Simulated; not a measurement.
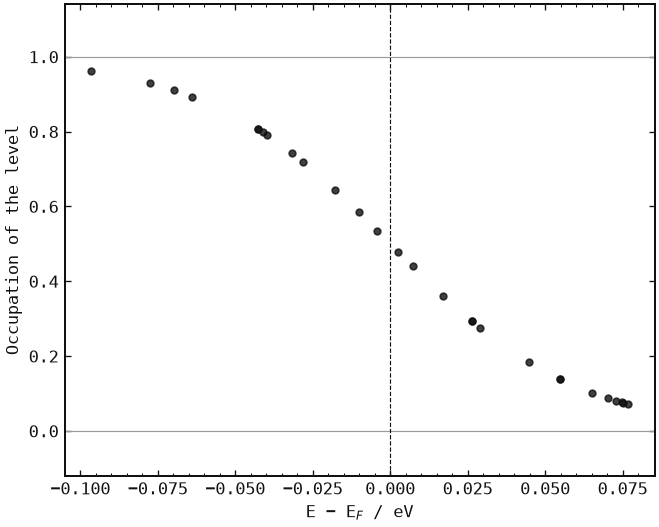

Occupations of the one-electron levels of the k mesh against their energy, from a run on BrF3, space group P6_3/mmc, 8 atoms in the cell, TiPt3-194 type type, with the program.

Question: Name the smearing function and its width.

Answer: Fermi-Dirac smearing with a width of 0.03 eV. The occupations stay between 0 and 1 and have long exponential tails; the slope at the Fermi level is 1/(4 × width).

Time and hardware: the r2SCAN+rVV10 single point behind this (8 atoms in its input) took 16 s on 2 threads of AMD EPYC 7R13 (Zen 3), with a peak memory of 0.99 GiB. The host was shared, and the program was a development build.
